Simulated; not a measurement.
This input was run:

```
crystal:
  lattice:
    - [4.3714916594, 0.0, 0.0]
    - [-2.1857458297, 3.7858228294, 0.0]
    - [0.0, 0.0, 6.7170078094]
  atoms:
    - { symbol: Ti, position: [0.3333333333, 0.6666666667, 0.5] }
    - { symbol: Ti, position: [0.6666666667, 0.3333333333, 0.5] }
    - { symbol: Si, position: [0.0, 0.0, 0.1623644559] }
    - { symbol: Si, position: [0.0, 0.0, 0.8376355441] }
    - { symbol: Ru, position: [0.0, 0.0, 0.5] }
    - { symbol: Ru, position: [0.3333333333, 0.6666666667, 0.0] }
basis:
  ecutwfc: 420
kpoints:
  mp_grid: { grid: [12, 12, 6] }
  band_path:
    path:
      - [[0.0, 0.0, 0.0], [0.5, 0.0, 0.0], [0.33333333, 0.33333333, 0.0], [0.0, 0.0, 0.0], [0.0, 0.0, 0.5], [0.5, 0.0, 0.5], [0.33333333, 0.33333333, 0.5], [0.0, 0.0, 0.5]]
      - [[0.5, 0.0, 0.5], [0.5, 0.0, 0.0]]
      - [[0.33333333, 0.33333333, 0.5], [0.33333333, 0.33333333, 0.0]]
    npoints: 14
hamiltonian:
  xc: pbe
scf:
  occupations: { method: gaussian, width: 0.1 }
  n_extra_bands: 15
output:
  forces: true
  stress: true
  eigenvalues: true
  populations: true
  dos: { projected: true, de: 0.02, nscf_kmesh: { grid: [15, 15, 8] } }
  bader: true
  write_density: true
  write_potential: true
  elf: true
  volumetric_format: npy
```

Launched with:
```bash
dft run input.yaml --threads 1 --pin off --max-ram 2560MiB --backend cpu --events-out ev --progress --plain --runs-dir out
```

Predict the main features of the band structure and density of states. The path is Γ–M–K–Γ–A–L–H–A|L–M|H–K.

A metal: 2 bands cross the Fermi level along this path. The last band that the electron count would fill rises to 0.31 eV above the Fermi level between H and K, leaving holes there, and the next band dips to 0.45 eV below it at A, holding electrons: an overlap of 0.76 eV. Bands cross the Fermi level on Γ–M, M–K, K–Γ, A–L, L–H, H–A, L–M and H–K, and not on Γ–A. At Γ the nearest levels lie 0.16 eV below and 0.45 eV above the Fermi level.

The structure is an invented one, so it need not be a known or stable phase.

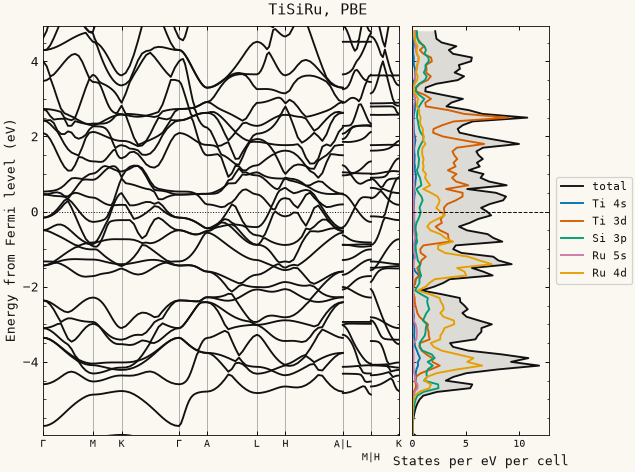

Band structure and density of states. Energies are counted from the Fermi level. The partial curves are projected on Löwdin-orthogonalised atomic shells.

Time and hardware: the PBE single point behind this (6 atoms in its input) took 3.3 min of wall time on one thread of Arm Neoverse V2, with a peak memory of 0.69 GiB. The host was shared, so the time is rough. The program was a development build.
